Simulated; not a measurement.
## Run report: ZnO, geometry relaxation

The run: geometry relaxation of ZnO (8 atoms in the cell). Method and program: DFT PBE, scalar-relativistic, plane waves, PAW, no spin polarisation.

The structure was made by a generator, so it may or may not be a known phase.

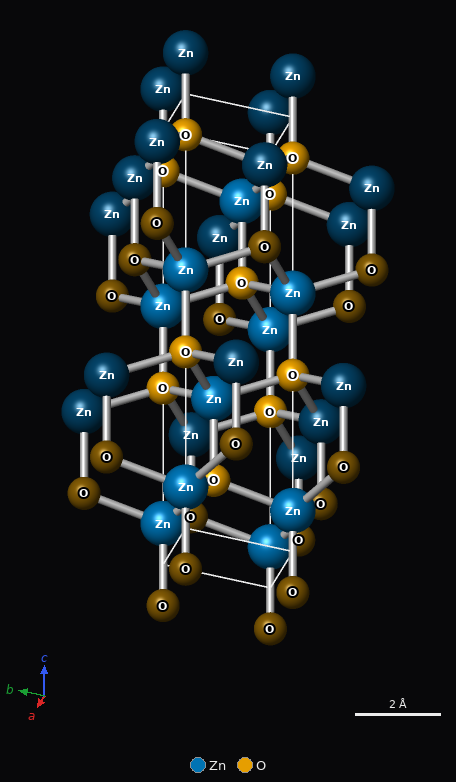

The input geometry (ball-and-stick view of the cell of the calculation, seen at an oblique angle; neighbours outside the cell are drawn fainter). An atom can appear more than once, as a periodic image.

The input
```yaml
crystal:
  lattice:
    - [3.2718123184, 2.89e-08, 0.0]
    - [-1.6359061842, 2.8334725697, 0.0]
    - [0.0, 0.0, 10.629996]
  atoms:
    - { symbol: Zn, position: [0.6666666667, 0.3333333333, 0.844101] }
    - { symbol: Zn, position: [0.3333333333, 0.6666666667, 0.344101] }
    - { symbol: Zn, position: [0.0, 0.0, 0.594308] }
    - { symbol: Zn, position: [0.0, 0.0, 0.094308] }
    - { symbol: O, position: [0.6666666667, 0.3333333333, 0.655916] }
    - { symbol: O, position: [0.3333333333, 0.6666666667, 0.155916] }
    - { symbol: O, position: [0.0, 0.0, 0.405675] }
    - { symbol: O, position: [0.0, 0.0, 0.905675] }
basis:
  ecutwfc: 420
kpoints:
  mp_grid: { grid: [12, 12, 4] }
hamiltonian:
  xc: pbe
scf:
  occupations: { method: fixed }
output:
  forces: true
  stress: true
  eigenvalues: true
  write_density: true
  write_potential: true
  elf: true
  volumetric_format: npy
relax:
  adjacent_minimum: "off"
  f_tol: 0.001
  max_steps: 60
  cell: { stress_tol: 0.01 }
```

Machine: 4 threads of AMD EPYC (Zen 5), 16 GiB of memory available, shared host.

Command:
```bash
dft run input.yaml --threads 4 --pin off --max-ram 8192MiB --backend cpu --events-out ev --progress --plain --runs-dir out
```

Output
```
Engine: dft, x86_64-unknown-linux-gnu
Pseudopotentials: kind: paw
Pseudopotential: Zn, paw, valence charge 12, recommended cutoff 420 eV (normal), Zn.paw
Pseudopotential: O, paw, valence charge 6, recommended cutoff 420 eV (normal), O.paw
Functional definition: PBE
  parameter kappa = 0.804
  parameter beta = 0.06672455060314922
  exchange = pbe_x(kappa = kappa, mu = beta*pi^2/3)
  correlation = pbe_c(beta = beta)
Crystal: 8 atoms, lattice volume = 98.546 Å³
Basis set: ecut = 420 eV, 1955 PW (Γ), exchange–correlation on 48×48×144 points (8 copies of the dense FFT grid, shifted against one another)
Bands: 44, of which v1, the nominal top of the filled ones, is band 36 counted from 1 (35 counted from 0)
Symmetry: 12 space group operations
Space group: P63mc (ITA 186), of the structure as read, at distance tolerance 4.6e-5 Å
k-points: 57 of 576 (time reversal used)
Non-local potential: Zn, projectors of the file, l = 0: 2, l = 1: 2, l = 2: 3, l = 3: 1
Non-local potential: O, projectors of the file, l = 0: 2, l = 1: 2, l = 2: 1
PAW form: soft (Blöchl's): semilocal exchange-correlation on the pseudo side does not see the compensation charge
PAW one-centre angular grid: Zn, 590 points (default); XC on 64 Gauss nodes
PAW one-centre angular grid: O, 110 points (default); XC on 64 Gauss nodes
Initial density: superposition of atomic densities (neutral atoms: chi_scale 0, normalization atom), corrected by the library's trained network
Initial wavefunctions: pseudopotential atomic-orbital guess
Functional: x = pbe(κ = 0.804, μ = 0.2195149727645171), c = pbe(β = 0.06672455060314922)
SCF iter   1: F=—  HF=-15547.353697 eV  |F-HF|=—  |Δ(HF+E_count)|=         —  Δρ=6.11e-4  dr2=1.54e-4  ethr=1.77e-3  ⟨swp⟩=4.9  Hψ=7864  notcnv=0  defer=332
preconditioner: auto → Resta (q_TF=auto, 2.589 Å⁻¹)  ε∞=7.5  [insulator: Δε(μ)=0.687 eV  Ē_g=12.493 eV  n_scr=38 (ndim 8)  ℏωp=31.7 eV  f_vac=0.032  ε∞_Penn≈7.5]
SCF iter   2: F=—  HF=-15547.357063 eV  |F-HF|=—  |Δ(HF+E_count)|=   3.37e-3  Δρ=4.67e-4  dr2=9.65e-5  ethr=2.13e-7  ⟨swp⟩=3.0  Hψ=6673  notcnv=0  defer=342
SCF iter   3: F=—  HF=-15547.357248 eV  |F-HF|=—  |Δ(HF+E_count)|=   1.85e-4  Δρ=2.58e-4  dr2=3.79e-5  ethr=1.34e-7  ⟨swp⟩=2.0  Hψ=4110  notcnv=0  defer=307
SCF iter   4: F=—  HF=-15547.357337 eV  |F-HF|=—  |Δ(HF+E_count)|=   8.94e-5  Δρ=8.25e-5  dr2=6.41e-6  ethr=5.27e-8  ⟨swp⟩=2.0  Hψ=4149  notcnv=0  defer=342
SCF iter   5: F=—  HF=-15547.357339 eV  |F-HF|=—  |Δ(HF+E_count)|=   1.64e-6  Δρ=3.75e-5  dr2=1.66e-6  ethr=8.91e-9  ⟨swp⟩=2.1  Hψ=4228  notcnv=0  defer=342
SCF iter   6: F=—  HF=-15547.357339 eV  |F-HF|=—  |Δ(HF+E_count)|=   1.18e-7  Δρ=1.62e-5  dr2=3.64e-7  ethr=2.30e-9  ⟨swp⟩=2.0  Hψ=4124  notcnv=0  defer=342
SCF iter   7: F=-15547.357339 eV  HF=-15547.357339 eV  |F-HF|=7.02e-8  |Δ(HF+E_count)|=   1.98e-7  Δρ=9.98e-6  dr2=7.03e-8  ethr=1.39e-10  ⟨swp⟩=12.7  Hψ=21462  notcnv=0
SCF 1 converged in 7 iterations: F = -15547.357339 eV  dr2 = 7.03e-8
  greatest PAW one-centre occupation: 0.987 electrons in one spin orbital (limit 2), on the Zn atom at site 3 (counted from 0), in its partial waves of l = 2
relax step   1: F+E_penalty+E_count = -15547.35733886 eV  Δ(F+E_penalty+E_count) = +0.000e0 eV  max|allowed force component| = 6.148e-4 eV/Å  Δτ_max = 0.0000 Å  P = +0.005 GPa  Ω = 98.546 Å³  (7 SCF iters, dr2 threshold 1.00e-7 eV, accepted)
Initial density: handed on by an earlier stage of this run
Initial wavefunctions: pseudopotential atomic-orbital guess (no wavefunctions were taken with the density)
iter 1 solved again at ethr=8.33e-8 eV; its pass at ethr=3.10e-3 eV (dr2=6.00e-5 eV) is discarded
SCF iter   1: F=—  HF=-15547.357262 eV  |F-HF|=—  |Δ(HF+E_count)|=         —  Δρ=1.21e-5  dr2=7.52e-8  ethr=8.33e-8  ⟨swp⟩=3.1  Hψ=14711  notcnv=0  defer=342
preconditioner: auto → Resta (q_TF=auto, 2.589 Å⁻¹)  ε∞=7.5  [insulator: Δε(μ)=0.689 eV  Ē_g=12.492 eV  n_scr=38 (ndim 8)  ℏωp=31.7 eV  f_vac=0.032  ε∞_Penn≈7.5]
SCF iter   2: F=—  HF=-15547.357339 eV  |F-HF|=—  |Δ(HF+E_count)|=   7.74e-5  Δρ=5.45e-6  dr2=2.22e-8  ethr=1.04e-10  ⟨swp⟩=3.4  Hψ=6140  notcnv=0  defer=289
SCF iter   3: F=—  HF=-15547.357339 eV  |F-HF|=—  |Δ(HF+E_count)|=  9.91e-10  Δρ=3.35e-6  dr2=1.15e-8  ethr=3.09e-11  ⟨swp⟩=2.0  Hψ=3854  notcnv=0  defer=290
SCF iter   4: F=—  HF=-15547.357339 eV  |F-HF|=—  |Δ(HF+E_count)|=   4.63e-9  Δρ=1.39e-6  dr2=2.91e-9  ethr=1.60e-11  ⟨swp⟩=2.5  Hψ=3919  notcnv=0  defer=290
SCF iter   5: F=—  HF=-15547.357339 eV  |F-HF|=—  |Δ(HF+E_count)|=  6.55e-10  Δρ=8.15e-7  dr2=4.31e-10  ethr=4.04e-12  ⟨swp⟩=2.0  Hψ=4125  notcnv=0  defer=290
SCF iter   6: F=—  HF=-15547.357339 eV  |F-HF|=—  |Δ(HF+E_count)|=  1.60e-10  Δρ=5.56e-7  dr2=1.81e-10  ethr=1.00e-12  ⟨swp⟩=2.0  Hψ=4121  notcnv=0  defer=290
SCF iter   7: F=—  HF=-15547.357339 eV  |F-HF|=—  |Δ(HF+E_count)|=  3.64e-12  Δρ=2.37e-7  dr2=1.93e-11  ethr=1.00e-12  ⟨swp⟩=2.9  Hψ=4330  notcnv=0  defer=290
SCF iter   8: F=-15547.357339 eV  HF=-15547.357339 eV  |F-HF|=1.82e-12  |Δ(HF+E_count)|=  1.64e-11  Δρ=6.24e-8  dr2=2.00e-12  ethr=1.00e-12  ⟨swp⟩=10.6  Hψ=15450  notcnv=0
SCF 2 converged in 8 iterations: F = -15547.357339 eV  dr2 = 2.00e-12
  greatest PAW one-centre occupation: 0.987 electrons in one spin orbital (limit 2), on the Zn atom at site 2 (counted from 0), in its partial waves of l = 2
relax step   2: F+E_penalty+E_count = -15547.35733892 eV  Δ(F+E_penalty+E_count) = -5.574e-8 eV  max|allowed force component| = 5.943e-4 eV/Å  Δτ_max = 0.0000 Å  P = +0.005 GPa  Ω = 98.546 Å³  stress off target by 8.52e-3 GPa  SCF on the basis re-selected at this cell (its energy is not comparable with the rows above)  (8 SCF iters)
```

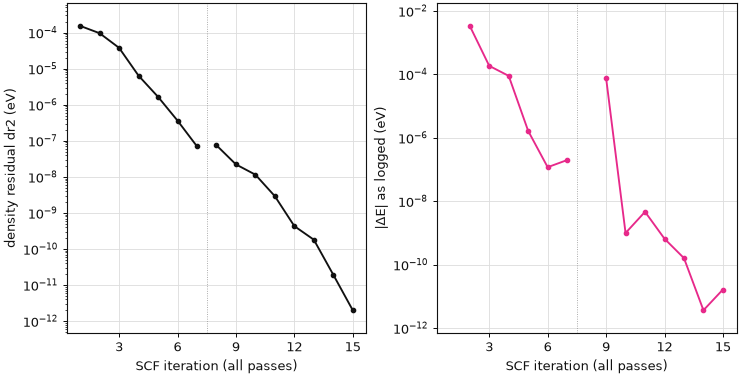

Convergence of the self-consistent field: density residual dr2 and size of the energy change against the SCF iteration. The dotted lines part the SCF passes of the relaxation: geometry steps, rejected trials and re-solves on a re-selected basis. The passes take 7 and 8 iterations.

```
basis re-selected at this cell: Δ(F+E_penalty+E_count) = -5.574e-8 eV, ΔP = +0.000 GPa vs the last step (what re-selecting the basis moved, of the pressure what is left beyond the Pulay correction that the steps carried, after the strain that the cell walked since its last selection, with what the two solves' SCF thresholds leave and, on support functions, any second-order correction that the steps lacked; it is no measure of the basis error at this ecutwfc). This SCF's stress stands 8.52e-3 GPa from its target on what of the cell is left free (relax.cell.stress_tol is 1.00e-2 GPa) and its largest allowed force component is 5.94e-4 eV/Å (relax.f_tol is 1.00e-3 eV/Å): within both
SCF converged after 8 iterations
Free energy (F): -15547.357339 eV
Harris-Foulkes:  -15547.357339 eV  (|F-HF|=1.82e-12)
Internal energy: -15547.357339 eV  (E = F + TS)
E sigma→0 (E₀):  -15547.357339 eV
Fermi energy:    6.715157 eV
--- Per-component energies (eV) ---
  E_band       = 101.726612
  E_kinetic    = 1219.976474
  E_local      = -8100.944491  (includes V_loc(G=0)·N_el)
  E_nonlocal   = 2670.192564
  E_hartree    = 3324.887457
  E_xc         = -838.624182
  E_vxc        = -577.951957  (∫ρ·V_xc dr)
  E_paw        = -7961.029151  (= ΣΔE_a)
  E_vpaw       = -1759.329084  (= ΣTr[D̂ρ^β])
  E_aug_tail   = 0.008169  (compensation charges beyond the density's cutoff)
  E_ewald      = -5861.824179
  E_smearing   = -0.000000  (= −TS)
  E_closure    = 0.000000  (closes the sum)
  Σ components = -15547.357339   (vs F -15547.357339, Δ=0.00e0)
--- Forces (eV/Å), atoms counted from 1 ---
  atom   1  Zn    -0.00000000     0.00000000     0.00049164
  atom   2  Zn     0.00000000    -0.00000000     0.00049164
  atom   3  Zn     0.00000000    -0.00000000     0.00058141
  atom   4  Zn    -0.00000000     0.00000000     0.00058141
  atom   5  O      0.00000000    -0.00000000    -0.00059416
  atom   6  O     -0.00000000     0.00000000    -0.00059416
  atom   7  O      0.00000000    -0.00000000    -0.00047832
  atom   8  O     -0.00000000     0.00000000    -0.00047832
  max |Σ_I F_I| component: 1.15e-6 eV/Å
--- Stress (GPa, compression-positive) ---
        0.003048      -0.000000      -0.000000
       -0.000000       0.003048      -0.000000
       -0.000000      -0.000000       0.008521
  P = ⅓ Tr σ = 0.0049 GPa (0.049 kbar)
--- Band table (eV; the first three rows and the last of 57) ---
  k-point 0: bands = ["-11.0867", "-10.7795", "-10.7552", "-10.4284", "0.9715", "1.0076", "1.1425", "1.1425", "1.1589", "1.2266", "1.2266", "1.2731", "1.2731", "1.3330", "1.3557", "1.3557", "2.2773", "2.2773", "2.2943", "2.2943", "2.3701", "2.3701", "2.4124", "2.4124", "2.6640", "4.4497", "4.4811", "5.9579", "5.9579", "6.3324", "6.3324", "6.3545", "6.3545", "6.6779", "6.7152", "6.7152", "7.4039", "9.9362", "10.0900", "11.9548", "14.6574", "16.6030", "16.8602", "19.5653"]
  k-point 1: bands = ["-11.0630", "-10.8923", "-10.6396", "-10.4549", "1.0025", "1.0345", "1.1371", "1.1505", "1.1505", "1.2043", "1.2043", "1.2526", "1.2950", "1.2950", "1.3477", "1.3477", "2.2804", "2.2804", "2.2926", "2.2926", "2.3756", "2.3756", "2.4057", "2.4057", "2.8493", "3.8553", "5.0854", "5.9879", "5.9879", "6.1975", "6.1975", "6.2906", "6.4872", "6.4872", "6.6871", "6.6871", "7.8280", "9.2609", "10.7256", "11.7841", "14.8190", "15.8936", "17.7300", "19.5936"]
  k-point 2: bands = ["-10.9952", "-10.9952", "-10.5297", "-10.5297", "1.0798", "1.0798", "1.1138", "1.1138", "1.1729", "1.1729", "1.1729", "1.1729", "1.3256", "1.3256", "1.3256", "1.3256", "2.2871", "2.2871", "2.2871", "2.2871", "2.3901", "2.3901", "2.3901", "2.3901", "3.2925", "3.2925", "5.6981", "5.6981", "6.0724", "6.0724", "6.0724", "6.0724", "6.6074", "6.6074", "6.6074", "6.6074", "8.5188", "8.5188", "11.3385", "11.3385", "15.2530", "15.2530", "18.8018", "18.8018"]
  k-point 56: bands = ["-10.3035", "-10.3035", "-10.2785", "-10.2785", "1.1357", "1.1357", "1.3456", "1.3456", "1.4176", "1.4176", "1.6587", "1.6587", "1.9515", "1.9515", "2.0628", "2.0628", "2.2334", "2.2334", "2.2554", "2.2554", "2.5496", "2.5496", "2.5777", "2.5777", "2.7694", "2.7694", "3.1541", "3.1541", "3.8544", "3.8544", "4.5197", "4.5197", "5.1858", "5.1858", "5.3603", "5.3603", "14.0073", "14.0073", "14.3114", "14.3114", "14.4662", "14.4662", "14.7348", "14.7348"]
--- Relaxed structure (1 steps of the walk, 1 accepted, 1 SCFs on fresh bases) ---
  F+E_penalty+E_count = -15547.35733892 eV   max|allowed force component| = 5.943e-4 eV/Å   (the final SCF, on the basis selected at the relaxed cell)
  cell:  # Å, volume = 98.5463 Å³
    - [3.271812318400427, 2.8883756694218103e-8, 0.0]
    - [-1.6359061842142808, 2.8334725697077516, 0.0]
    - [0.0, 0.0, 10.629996]
  atoms:
    - { symbol: Zn, position: [0.6666666666666669, 0.33333333333333326, 0.8441010000000003] }
    - { symbol: Zn, position: [0.33333333333333337, 0.6666666666666667, 0.34410100000000005] }
    - { symbol: Zn, position: [0.0, 0.0, 0.5943080000000002] }
    - { symbol: Zn, position: [0.0, 0.0, 0.09430800000000003] }
    - { symbol: O, position: [0.6666666666666669, 0.33333333333333326, 0.6559160000000003] }
    - { symbol: O, position: [0.33333333333333337, 0.6666666666666667, 0.15591600000000005] }
    - { symbol: O, position: [0.0, 0.0, 0.4056750000000001] }
    - { symbol: O, position: [0.0, 0.0, 0.9056750000000002] }
```

Trajectory as extended XYZ (Å, eV, eV/Å), 2 frames, from step=1 to step=2
```
8
Lattice="3.2718 0.0000 0.0000 -1.6359 2.8335 0.0000 0.0000 0.0000 10.6300" Properties=species:S:1:pos:R:3:forces:R:3 step=1 energy=-15547.35734 pressure_GPa=0.00
Zn    1.6359    0.9445    8.9728    0.0000   0.0000   0.0005
Zn    0.0000    1.8890    3.6578    0.0000   0.0000   0.0005
Zn    0.0000    0.0000    6.3175    0.0000   0.0000   0.0006
Zn    0.0000    0.0000    1.0025    0.0000   0.0000   0.0006
O     1.6359    0.9445    6.9724    0.0000   0.0000  -0.0006
O     0.0000    1.8890    1.6574    0.0000   0.0000  -0.0006
O     0.0000    0.0000    4.3123    0.0000   0.0000  -0.0005
O     0.0000    0.0000    9.6273    0.0000   0.0000  -0.0005
8
Lattice="3.2718 0.0000 0.0000 -1.6359 2.8335 0.0000 0.0000 0.0000 10.6300" Properties=species:S:1:pos:R:3:forces:R:3 step=2 energy=-15547.35734 pressure_GPa=0.00
Zn    1.6359    0.9445    8.9728    0.0000   0.0000   0.0005
Zn    0.0000    1.8890    3.6578    0.0000   0.0000   0.0005
Zn    0.0000    0.0000    6.3175    0.0000   0.0000   0.0006
Zn    0.0000    0.0000    1.0025    0.0000   0.0000   0.0006
O     1.6359    0.9445    6.9724    0.0000   0.0000  -0.0006
O     0.0000    1.8890    1.6574    0.0000   0.0000  -0.0006
O     0.0000    0.0000    4.3123    0.0000   0.0000  -0.0005
O     0.0000    0.0000    9.6273    0.0000   0.0000  -0.0005
```

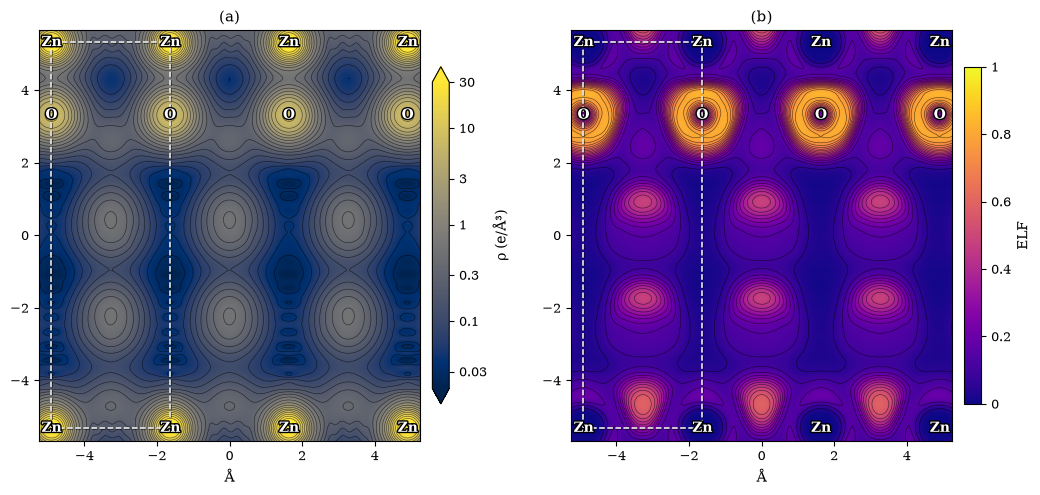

(a) valence pseudo-density; (b) electron localisation function on the (100) plane of the conventional cell. The section cuts through Zn and O sites. Zn–O (2.00 Å): the density is about 0.57 e/Å³ at the midpoint; the ELF is about 0.25 at the midpoint. Away from the nuclei the density in this plane falls to 0.02 e/Å³ at its lowest. Core electrons are frozen (PAW), so the fields are smoothed inside the atomic spheres.

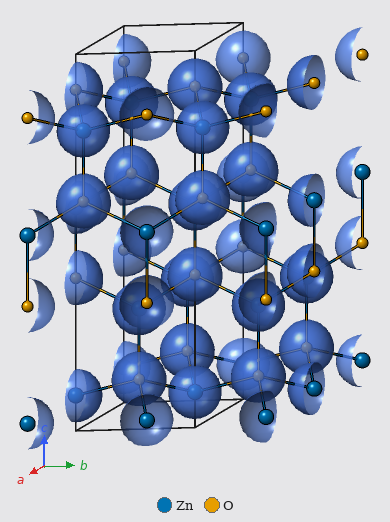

Isosurface of the valence electron density at 1 e/Å³ (blue), seen slightly off an axis. Sticks mark near contacts. The outline is the cell set on symmetry axes. At this value the density breaks into separate islands; it holds about 70 % of the electrons treated as valence. It is pinched off along the Zn–O (2.00 Å) contacts. On the grid the lowest density along these lines, outside the cores, is 0.56 e/Å³ (Zn–O, 2.00 Å).

Results in brief

- outcome: converged
- space group (tolerance 0.01 Å): P6₃mc (186)
- electrons treated: 72
- free energy: −15547.3573 eV
- Fermi energy: 6.715 eV
- gap on the k-point mesh: 0.69 eV
- pressure: 0.00 GPa
- final volume: 98.55 Å³
- largest force (length of the vector) at the end: 0.001 eV/Å
- final cell: a = 3.272 Å, b = 3.272 Å, c = 10.630 Å, α = 90.00°, β = 90.00°, γ = 120.00°
- wall time: 5.5 s (CPU time 21 s)
- peak memory: 0.55 GiB
